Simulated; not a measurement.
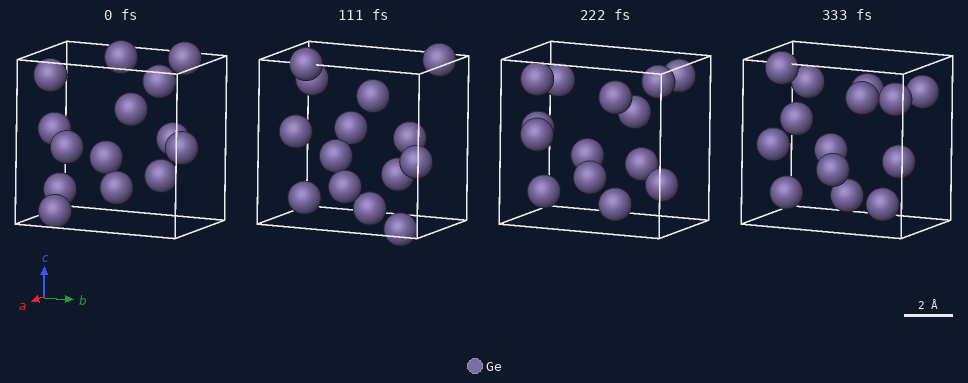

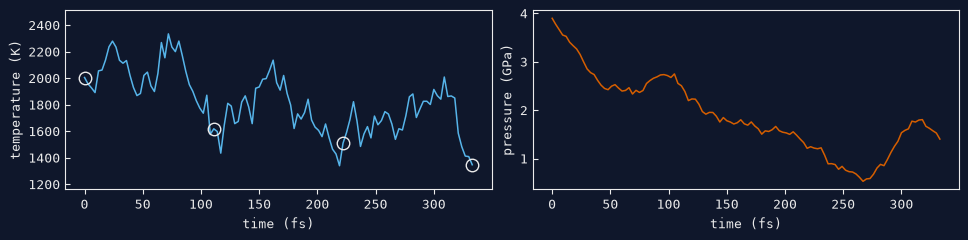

First-principles dynamics of an amorphous cell of composition Ge (14 atoms in the cell), 333 fs long. It starts from the last geometry of an earlier run, with fresh velocities. Frames and the history of the run. Style: spheres-only. Shown: the simulation cell, slightly off an axis. Atoms that leave the cell re-enter on the other side.

Theory: DFT PBE, scalar-relativistic, plane waves, PAW. Run with plane-wave cutoff 420 eV; k-point mesh 1 × 1 × 1; Fermi-Dirac smearing 0.186 eV; volume 0.96 times that of the reference cell; set temperature 2160 K; time step 3 fs.

### Describe the run.

The mean temperature in the second half is 1688 K (standard deviation 161 K). The potential energy still changes at the end, so equilibrium isn't shown. The potential energy in the second half lies on average 143 meV per atom below the first frame. The mean pressure there is 1.3 GPa. Root-mean-square distances from the starting positions over the second half, with the common drift of all atoms taken out: Ge 1.07 Å. That is a large part of the typical shortest distance between atoms in the first frame, about 2.3 Å and still growing: the atoms leave their places as in a liquid.

Limits of the set-up: the periodic images lie only 6.7 Å apart, so the values are limited by the cell's size.

Cost: 6.7 min on 2 threads of Intel(R) Xeon(R) Processor @ 2.50GHz (Skylake/Cascade Lake) (shared host), peak memory 0.55 GiB.
